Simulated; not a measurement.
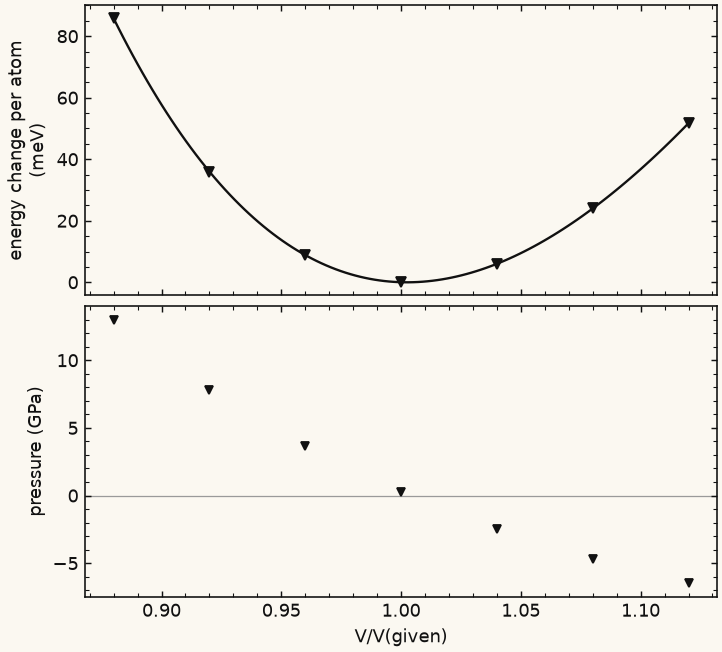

The figure shows the energy change per atom and pressure against V/V(given) for As, space group P6_3/mmc (No. 194).

The given structure:
```cif
data_structure
_symmetry_space_group_name_H-M 'P 1'
_symmetry_Int_Tables_number 1
_cell_length_a 3.0923
_cell_length_b 3.0923
_cell_length_c 4.7156
_cell_angle_alpha 90.000
_cell_angle_beta 90.000
_cell_angle_gamma 120.000
_cell_volume 39.05
loop_
_atom_site_label
_atom_site_type_symbol
_atom_site_fract_x
_atom_site_fract_y
_atom_site_fract_z
_atom_site_occupancy
As1 As 0.33333 0.66667 0.25000 1
As2 As 0.66667 0.33333 0.75000 1
```

Method: plane-wave DFT, scalar-relativistic PAW made under PBE with cores redone for the functional, no dispersion; the given relaxed cell is scaled uniformly, energy at zero smearing counts from the unscaled cell, pressure at the given Fermi-Dirac smearing is positive in compression. Level: revPBE, no spin polarisation.

```tsv
setting	value
wave cutoff	420 eV
smearing width	0.1 eV
k mesh	13×13×8
```

V(given) is 19.53 Å³/atom.

Q: How stiff is the solid, and where is its volume at rest?

A: A third-order Birch–Murnaghan fit gives V0 = 19.57 Å³/atom, B0 = 74.9 GPa and B′ = 4.3.

Q: How does the pressure vary with V/V(given)?

A: It falls from 13.01 GPa at V/V(given) 0.88 to −6.50 GPa at 1.12, and changes sign near 1.00.

The computed values:

```
V/V(given)  energy change per atom (meV)  pressure (GPa)
      0.88                         85.79           13.01
      0.92                         35.99            7.81
      0.96                          8.85            3.63
      1.00                          0.00            0.26
      1.04                          6.00           -2.48
      1.08                         24.00           -4.69
      1.12                         51.70           -6.50
```

Run times: 7 timed runs behind this (revPBE equation of state; inputs of 2 atoms) took 1.9 to 2.8 s of wall time each (median 2 s), on 2 threads of Arm Neoverse V1. The hosts were shared, and the program was a development build.
